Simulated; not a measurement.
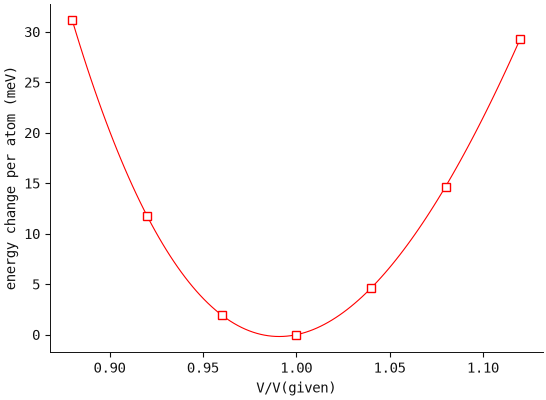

The picture above shows the energy change per atom against V/V(given) for Yb, space group P6_3/mmc (No. 194).

Starting cell:
```
Yb
1.0
     3.67778    0.00000    0.00000
    -1.83889    3.18505    0.00000
     0.00000    0.00000   12.07435
Yb
4
Direct
  0.00000 0.00000 0.00000
  0.00000 0.00000 0.50000
  0.33333 0.66667 0.25000
  0.66667 0.33333 0.75000
```

Method: plane-wave DFT, scalar-relativistic PAW made under PBE with cores redone for the functional, no dispersion; the given relaxed cell is scaled uniformly, energy at zero smearing counts from the unscaled cell, pressure at the given Fermi-Dirac smearing is positive in compression. Level: r2SCAN, no spin polarisation.

- wave cutoff: 500 eV
- smearing width: 0.1 eV
- k mesh: 11×11×3

V(given) is 35.36 Å³/atom.

From this curve and the settings, what does the calculation give for the pressure at the same points?

The pressure falls from 2.95 GPa at V/V(given) 0.88 to −1.81 GPa at 1.12, and changes sign near 1.00.

```json
{"V/V(given)": "0.88", "pressure (GPa)": "2.95"}
{"V/V(given)": "0.92", "pressure (GPa)": "1.77"}
{"V/V(given)": "0.96", "pressure (GPa)": "0.79"}
{"V/V(given)": "1.00", "pressure (GPa)": "-0.03"}
{"V/V(given)": "1.04", "pressure (GPa)": "-0.72"}
{"V/V(given)": "1.08", "pressure (GPa)": "-1.31"}
{"V/V(given)": "1.12", "pressure (GPa)": "-1.81"}
```

Run times: 7 timed runs behind this (r2SCAN equation of state; inputs of 4 atoms) took 58 to 70 s of wall time each (median 65 s), on one thread of Intel Xeon Platinum 8259CL (Skylake/Cascade Lake). Launch command: `dft run input.yaml --threads 1 --pin off --max-ram 3584MiB --backend cpu --events-out ev --progress --plain --runs-dir out`. The hosts were shared, so the times are rough. The program was a development build.
